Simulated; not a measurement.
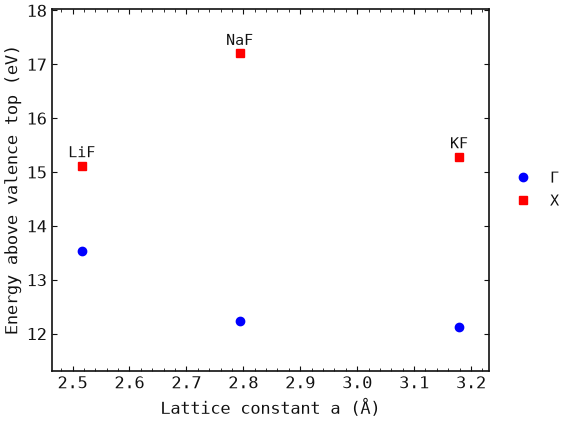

Lowest conduction level at each named k point, counted from the valence-band top at M, for three CsCl-type crystals against the lattice constant, each in a cell relaxed with r2SCAN. All by the program with dielectric-dependent PBE0, without spin-orbit coupling, no moments; potentials: built-in PAW set.

Q: How does the value at Γ change from Li to K?

A: LiF 13.54, NaF 12.23 and KF 12.12 eV: it falls at each step to the heavier element.

```
compound  a (Å)  k mesh  Γ (eV)  X (eV)
     LiF  2.516   8×8×8   13.54   15.12
     NaF  2.793   6×6×6   12.23   17.20
      KF  3.179   6×6×6   12.12   15.29
```

The PAW data sets were made with another functional. The usual form of LiF is rocksalt. The usual form of NaF is rocksalt. The usual form of KF is rocksalt.

Timing: 3 timed runs behind this (inputs of 2 atoms) took 37 to 72 s of wall time each, on 2 threads of Arm Neoverse V1 or Intel Xeon at 2.5 GHz (Skylake/Cascade Lake). The hosts were shared, and the program was a development build.
